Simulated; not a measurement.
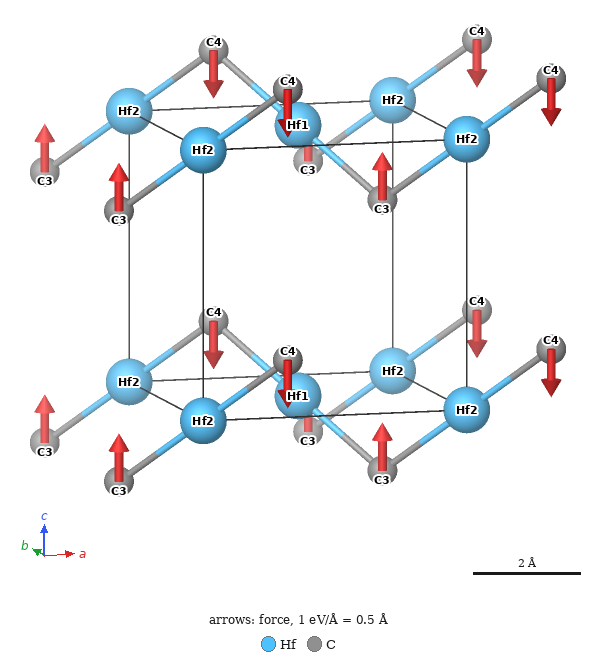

Starting geometry of solid HfC (a generated structure, set up in Cmme) (coarse preliminary run) with the computed forces as red arrows. A ball-and-stick model of the cell of the calculation, seen slightly off an axis.

The calculation used DFT PBE, scalar-relativistic, plane waves, PAW. Settings: plane-wave cutoff 420 eV; k-point mesh 4 × 4 × 4; occupations gaussian; smearing width 0.1 eV; no spin polarisation; cell and atoms relaxed; force threshold 0.04 eV/Å; at most 70 steps.

Q: What follows when this structure is relaxed?

A: It isn't relaxed: the largest force vector, on C atoms, is 1.83 eV/Å. Measured relative to the changing cell, the final displacements run against the starting forces (cosine between the two patterns −1.00). The largest moves relative to the cell, 0.79 Å, are those of C3 and C4. C4 goes along +c. Hf stays in place. The volume changes by −51.6 %, with a = b 5.152 → 4.566 Å (−11.4 %), c 5.152 → 3.175 Å (−38.4 %), γ 90.0° → 88.8°. Some distances before and after: Hf1–C3 4.272 → 2.252 Å, Hf1–Hf1 5.152 → 3.175 Å, Hf1–Hf2 3.643 → 3.194 Å, Hf1–Hf2 (another image) 3.643 → 3.263 Å. New near contacts form: Hf1–C3 (4.27 → 2.25 Å), Hf1–C4 (4.27 → 2.25 Å), Hf2–C3 (4.27 → 2.25 Å), Hf2–C4 (4.27 → 2.25 Å). Among the angles between lasting bonds that change: Hf1–C4–Hf2 109.5° → 90.3°. The space group (tolerance 0.01 Å) goes from Cmme (No. 67) to Pmmm (No. 47). After 13 accepted moves (15 points after the start) the energy has fallen by 2093 meV per atom. Largest force component: 1.8 eV/Å at the start, 0.0011 eV/Å at the end. The pressure goes from −11.76 to −0.01 GPa. The SCF was repeated twice at an unchanged geometry on a basis and grid sized afresh for the cell, which shifted the energy by 2.1 meV per atom at most. The run took 90 s on 1 thread of Arm Neoverse V2, with other jobs on the host, peak memory 0.41 GiB.
